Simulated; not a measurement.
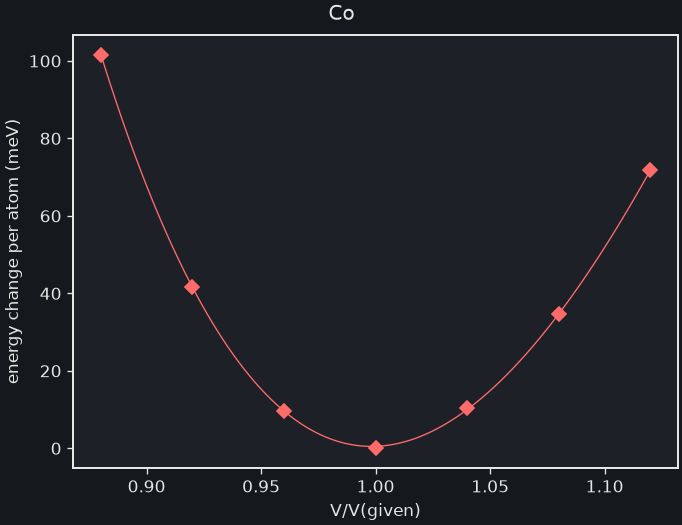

The plot gives the computed energy change per atom against V/V(given) for Co, space group Pm-3m (No. 221).

Starting cell:
```xyz
1
Lattice="2.2956 0.0000 0.0000 0.0000 2.2956 0.0000 0.0000 0.0000 2.2956" Properties=species:S:1:pos:R:3 pbc="T T T"
Co    0.0000    0.0000    0.0000
```

Calculation: plane-wave DFT, scalar-relativistic PAW made under PBE with cores redone for the functional, no dispersion; the given relaxed cell is scaled uniformly, energy at zero smearing counts from the unscaled cell, pressure at the given Fermi-Dirac smearing is positive in compression. Level: PBEsol, spin-polarised. The state reached is ferromagnetic.

- wave cutoff: 420 eV
- smearing width: 0.05 eV
- k mesh: 15×15×15

V(given) is 12.10 Å³/atom.

This calculation gives: equilibrium volume 12.08 Å³/atom and bulk modulus 155 GPa.

Now the level changes from PBEsol to BLYP, each curve being scaled from that level's own relaxed cell. Predict the effect.

The equilibrium volume rises from 12.08 to 13.41 Å³/atom (+11 %) and the bulk modulus falls from 155 to 125 GPa (−19 %).

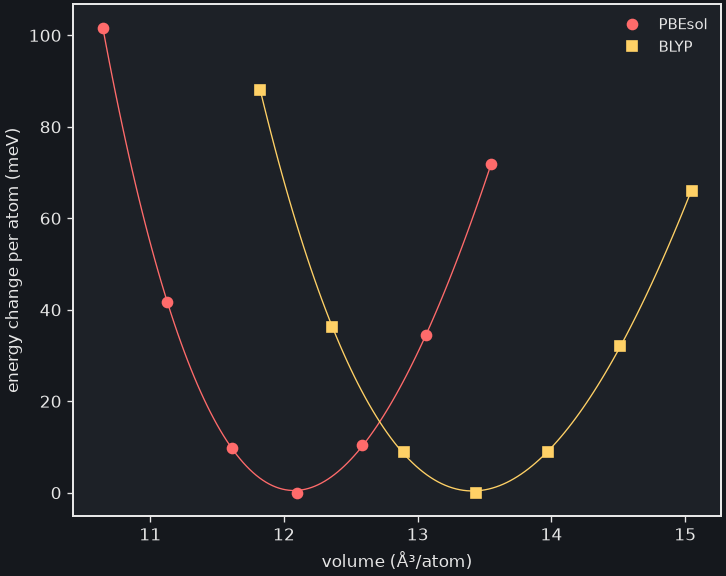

The two results together.

For both, limits of the calculation: search for a lower magnetic state is off.

V0 and the bulk modulus come from third-order Birch–Murnaghan fits.

Wall-clock times: PBEsol equation of state (7 runs), 1.7 to 2.2 s each on 2 threads of Arm Neoverse V2; BLYP equation of state (7 runs), 2.3 to 3.6 s each on 2 threads of Arm Neoverse V1. The times give a sense of scale, and aren't a controlled comparison. The hosts were shared, and the program was a development build.
